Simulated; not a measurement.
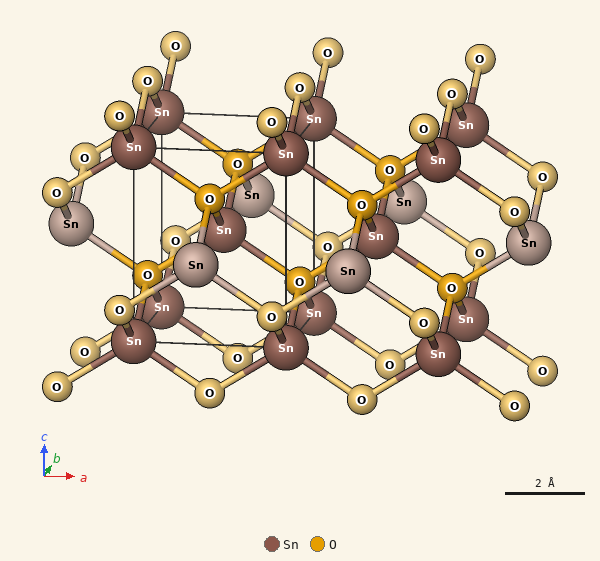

The input geometry (ball-and-stick view of the cell 2 times as large as that of the calculation, set on its symmetry axes, repeated 2 × 1 × 1, seen slightly off an axis; neighbours outside the cell are drawn fainter). Near neighbours in the crystal (not all of them lie inside the picture): Sn has 4 O at 2.35 Å; O has 4 Sn at 2.35 Å.

SnO: single-point calculation

- system: SnO (I-4m2, 2 atoms in the cell)
- method: DFT, r2SCAN, plane waves, PAW, no spin polarisation

The structure was built on a prototype by a generator. The geometry comes from this level: r2SCAN (a point of a series of strains). It belongs to a series of runs on one base structure; here: epitaxial_xy strain +3.0%.

**The input**
```yaml
crystal:
  lattice:
    - [0.0, 2.7894611728, 2.5393584835]
    - [2.7894611728, 0.0, 2.5393584835]
    - [2.7894611728, 2.7894611728, 0.0]
  atoms:
    - { symbol: Sn, position: [0.0, 0.0, 0.0] }
    - { symbol: O, position: [0.25, 0.25, 0.25] }
kpoints:
  mp_grid: { grid: [8, 8, 8] }
  band_path:
    path:
      - [0.0, 0.0, 0.0]
      - [-0.5, -0.5, 0.0]
      - [-0.375, -0.375, 0.25]
      - [-0.375, 0.0, 0.375]
      - [0.0, 0.0, 0.5]
      - [-0.5, -0.25, 0.25]
      - [-0.5, -0.4, 0.1]
      - [0.25, -0.25, -0.5]
    npoints: 1
hamiltonian:
  xc: r2scan
scf:
  occupations: { method: fermi_dirac, width: 0.02 }
  n_extra_bands: 4
output:
  forces: true
  stress: true
  eigenvalues: true
  write_density: true
  write_potential: true
  elf: true
  volumetric_format: npy
```

Machine: 2 threads of an x86-64 CPU, shared host.

Run as:
```bash
dft run input.yaml --threads 2 --pin off --max-ram 2211MiB --backend cpu --events-out ev --progress --plain --runs-dir out
```

**What the program printed**
```
scf.n_extra_bands = 4 over 10 filled bands (N_el = 20.0): the run solves 14 bands
Engine: dft, x86_64-unknown-linux-gnu
Pseudopotentials: kind: paw
Pseudopotential: Sn, paw, valence charge 14, recommended cutoff 500 eV (meta_gga), Sn.paw
Pseudopotential: O, paw, valence charge 6, recommended cutoff 500 eV (meta_gga), O.paw
Functional definition: r2SCAN
  parameter k0 = 0.174
  parameter k1 = 0.065
  parameter a1 = 4.9479
  exchange = r2scan_x(k0 = k0, k1 = k1, a1 = a1)
  correlation = r2scan_c
Crystal: 2 atoms, lattice volume = 39.518 Å³
Basis set: ecut = 500 eV, 977 PW (Γ), exchange–correlation on 120×120×120 points (64 copies of the dense FFT grid, shifted against one another)
Bands: 14, of which v1, the nominal top of the filled ones, is band 10 counted from 1 (9 counted from 0)
Symmetry: 8 space group operations
Space group: I-4m2 (ITA 119), of the structure as read, at distance tolerance 3.4e-5 Å
k-points: 59 of 512 (time reversal used)
Non-local potential: Sn, projectors of the file, l = 0: 2, l = 1: 2, l = 2: 2, l = 3: 2
Non-local potential: O, projectors of the file, l = 0: 2, l = 1: 2, l = 2: 1
PAW form: soft (Blöchl's): semilocal exchange-correlation on the pseudo side does not see the compensation charge
PAW frozen core: Sn, regenerated for the run's functional (the file was generated under x = pbe(κ = 0.804, μ = 0.2195149727645171), c = pbe(β = 0.06672455060314922))
PAW frozen core: O, regenerated for the run's functional (the file was generated under x = pbe(κ = 0.804, μ = 0.2195149727645171), c = pbe(β = 0.06672455060314922))
PAW one-centre angular grid: Sn, 590 points (default); XC on 249 of its mesh's 2787 points in the sphere
PAW one-centre angular grid: O, 302 points (default); XC on 160 Gauss nodes
Initial density: superposition of atomic densities (neutral atoms: chi_scale 0, normalization atom), corrected by the library's trained network
Initial wavefunctions: pseudopotential atomic-orbital guess
Functional: x = r2scan, c = r2scan; τ floored in thin density (d = 2e-4 eV/Å³)
SCF iter   1: F=—  HF=-6606.039749 eV  |F-HF|=—  |Δ(HF+E_count)|=         —  Δρ=5.65e-3  dr2=8.00e-3  dr2_τ=2.93e-2  ethr=1.77e-3  ⟨swp⟩=6.0  Hψ=4731  notcnv=0
preconditioner: auto → Kerker (q_TF=auto, 2.436 Å⁻¹)  [metal: Δε(μ)=0.045 eV  Ē_g=19.997 eV  σ=0.020 eV  W_gap=0.49  n_scr=12 (ndim 8)  ℏωp=26.4 eV  f_vac=0.021  D(μ)=0.57/eV (n_scr^D=0)]
SCF iter   2: F=—  HF=-6606.066214 eV  |F-HF|=—  |Δ(HF+E_count)|=   2.65e-2  Δρ=3.50e-3  dr2=4.35e-3  dr2_τ=8.00e-5  ethr=4.00e-5  ⟨swp⟩=2.9  Hψ=2224  notcnv=0
SCF iter   3: F=—  HF=-6606.066570 eV  |F-HF|=—  |Δ(HF+E_count)|=   3.56e-4  Δρ=3.83e-3  dr2=4.78e-3  dr2_τ=6.27e-4  ethr=2.18e-5  ⟨swp⟩=2.0  Hψ=1343  notcnv=0
SCF iter   4: F=—  HF=-6606.065799 eV  |F-HF|=—  |Δ(HF+E_count)|=   7.71e-4  Δρ=7.34e-4  dr2=1.32e-4  dr2_τ=8.68e-6  ethr=2.18e-5  ⟨swp⟩=2.5  Hψ=1231  notcnv=0
SCF iter   5: F=—  HF=-6606.065846 eV  |F-HF|=—  |Δ(HF+E_count)|=   4.69e-5  Δρ=1.72e-4  dr2=1.03e-5  dr2_τ=5.30e-7  ethr=6.59e-7  ⟨swp⟩=2.6  Hψ=1088  notcnv=0
SCF iter   6: F=—  HF=-6606.065854 eV  |F-HF|=—  |Δ(HF+E_count)|=   7.88e-6  Δρ=1.16e-4  dr2=5.46e-6  dr2_τ=3.81e-7  ethr=5.13e-8  ⟨swp⟩=2.3  Hψ=1210  notcnv=0
SCF iter   7: F=—  HF=-6606.065854 eV  |F-HF|=—  |Δ(HF+E_count)|=   5.04e-7  Δρ=2.43e-5  dr2=2.99e-7  dr2_τ=1.88e-8  ethr=2.73e-8  ⟨swp⟩=2.4  Hψ=1049  notcnv=0
SCF iter   8: F=-6606.065854 eV  HF=-6606.065854 eV  |F-HF|=8.15e-9  |Δ(HF+E_count)|=   1.25e-8  Δρ=5.26e-6  dr2=1.55e-8  dr2_τ=2.86e-10  ethr=5.00e-10  ⟨swp⟩=8.1  Hψ=4487  notcnv=0
SCF 1 converged in 8 iterations: F = -6606.065854 eV  dr2 = 1.55e-8
  greatest PAW one-centre occupation: 0.992 electrons in one spin orbital (limit 2), on the Sn atom at site 0 (counted from 0), in its partial waves of l = 2
NSCF: frozen V_eff on 8 k-points
SCF converged after 8 iterations
Free energy (F): -6606.065854 eV
Harris-Foulkes:  -6606.065854 eV  (|F-HF|=8.15e-9)
Internal energy: -6606.064790 eV  (E = F + TS)
E sigma→0 (E₀):  -6606.065322 eV
Entropy (-TS):   -0.001063 eV (-0.532 meV/atom)
Fermi energy:    8.679517 eV
--- Per-component energies (eV) ---
  E_band       = -130.696484
  E_kinetic    = 359.733403
  E_local      = -1326.025231  (includes V_loc(G=0)·N_el)
  E_nonlocal   = 14.059370
  E_hartree    = 706.324649
  E_xc         = -448.589850
  E_vxc        = -210.619564  (∫ρ·V_xc dr)
  E_paw        = -4314.887896  (= ΣΔE_a)
  E_vpaw       = -394.058759  (= ΣTr[D̂ρ^β])
  E_aug_tail   = 0.000946  (compensation charges beyond the density's cutoff)
  E_vtau       = 13.561745  (kinetic-family band-sum trace: ∫τ·v_τ [+ j·A + Jᵃ·Aᵃ] dr)
  E_ewald      = -1597.383561
  E_core_change = 0.703379  (= ΣΔE_core)
  E_smearing   = -0.001063  (= −TS)
  E_closure    = -0.000000  (closes the sum)
  Σ components = -6606.065854   (vs F -6606.065854, Δ=0.00e0)
--- Forces (eV/Å), atoms counted from 1 ---
  atom   1  Sn     0.00000000     0.00000000     0.00000000
  atom   2  O     -0.00000000     0.00000000    -0.00000000
  max |Σ_I F_I| component: 2.22e-16 eV/Å
--- Stress (GPa, compression-positive) ---
       -0.101424       0.000000      -0.000000
        0.000000      -0.101424      -0.000000
       -0.000000      -0.000000      -0.021523
  P = ⅓ Tr σ = -0.0748 GPa (-0.748 kbar)
--- Band table (eV; the first three rows and the last of 59) ---
  k-point 0: bands = ["-13.9752", "-13.9752", "-13.9445", "-13.9244", "-13.9190", "-11.5739", "2.1481", "4.5886", "4.5886", "4.8361", "13.1638", "13.4947", "13.4947", "18.2268"]
  k-point 1: bands = ["-13.9947", "-13.9701", "-13.9475", "-13.9227", "-13.9187", "-11.4840", "1.8006", "4.5076", "4.6665", "5.0447", "12.4230", "13.4893", "13.4901", "18.7575"]
  k-point 2: bands = ["-14.0513", "-13.9628", "-13.9438", "-13.9160", "-13.9137", "-11.2627", "1.1294", "4.3203", "4.5635", "5.6330", "11.1967", "13.3946", "13.7338", "18.0460"]
  k-point 58: bands = ["-14.2103", "-13.9570", "-13.8984", "-13.8984", "-13.8911", "-10.6841", "0.9637", "3.2361", "3.2361", "8.0455", "8.1466", "13.8861", "13.8861", "14.4215"]
```

**File rho_z.tsv**
```
# z_ang	rho[e/angstrom^3]
# format = dft-planar-average/11
# lattice	0.000000000	2.789461173	2.539358484
# lattice	2.789461173	0.000000000	2.539358484
# lattice	2.789461173	2.789461173	0.000000000
# sites	2
# site	50	0.000000000	0.000000000	0.000000000
# site	8	1.394730586	1.394730586	1.269679242
0.000000	1.097811e0
0.131496	1.091183e0
0.262993	1.027834e0
0.394489	9.431456e-1
0.525986	8.681081e-1
0.657482	8.141192e-1
0.788979	7.739510e-1
0.920475	7.325144e-1
1.051972	6.768706e-1
1.183468	6.003909e-1
1.314965	5.045273e-1
1.446461	3.996314e-1
1.577958	3.012036e-1
1.709454	2.219359e-1
1.840950	1.653375e-1
1.972447	1.273280e-1
2.103943	1.030170e-1
2.235440	8.934602e-2
2.366936	8.417642e-2
2.498433	8.656973e-2
2.629929	9.696159e-2
2.761426	1.172831e-1
2.892922	1.516358e-1
3.024419	2.062484e-1
3.155915	2.886115e-1
3.287412	4.047897e-1
3.418908	5.547254e-1
3.550404	7.270923e-1
3.681901	8.967120e-1
3.813397	1.029905e0
```

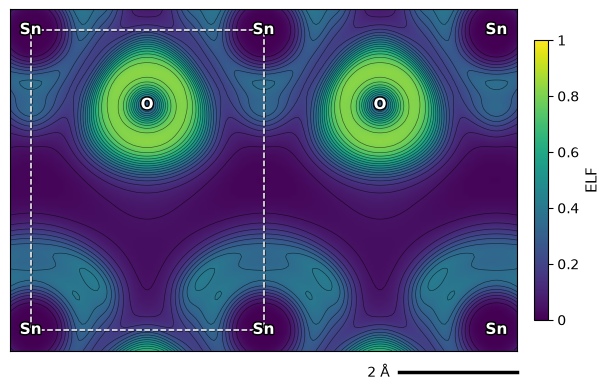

Electron localisation function on the (010) plane of the conventional cell. The plane passes through Sn and O nuclei. Sn–O (2.35 Å): the ELF is about 0.20 at the midpoint. In a PAW calculation such maps are meaningful between the atoms, not at the nuclei.

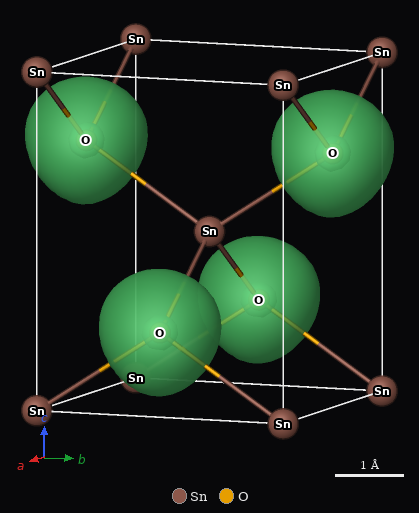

Isosurface of the electron localisation function at 0.6 (green), seen slightly off an axis. Only the valence region is drawn (cores and ρ < 0.01 e/Å³ removed). Sticks mark near contacts. The outline is the cell set on symmetry axes. Values along some short contacts: Sn–O (2.35 Å): the ELF is about 0.20 at the midpoint.

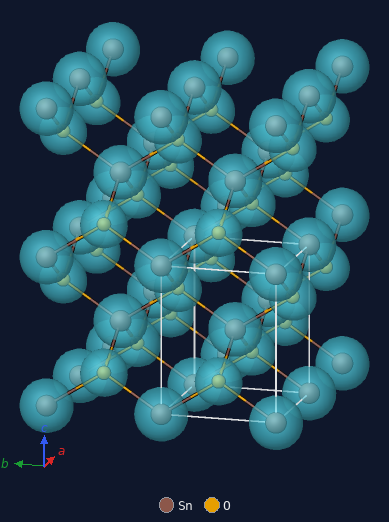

Isosurface of the valence pseudo-density at 0.8 e/Å³ (cyan), seen at an oblique angle. Sticks mark near contacts. The outline is the cell set on symmetry axes. At this value the density breaks into separate islands; it holds about 70 % of the electrons treated as valence (semicore included). It is pinched off along the Sn–O (2.35 Å) contacts. On the grid the lowest density along these lines, outside the cores, is 0.37 e/Å³ (Sn–O, 2.35 Å).

**Results in brief**

| quantity | value |
| --- | --- |
| outcome | converged |
| space group (tolerance 0.01 Å) | I-4m2 (119) |
| electrons treated | 20 |
| free energy | −6606.0659 eV |
| Fermi energy | 8.680 eV |
| band gap | none (metallic) |
| pressure | −0.07 GPa |
| largest force (length of the vector) | under 0.001 eV/Å |
| wall time | 13 s (CPU time 18 s) |
| peak memory | 0.48 GiB |
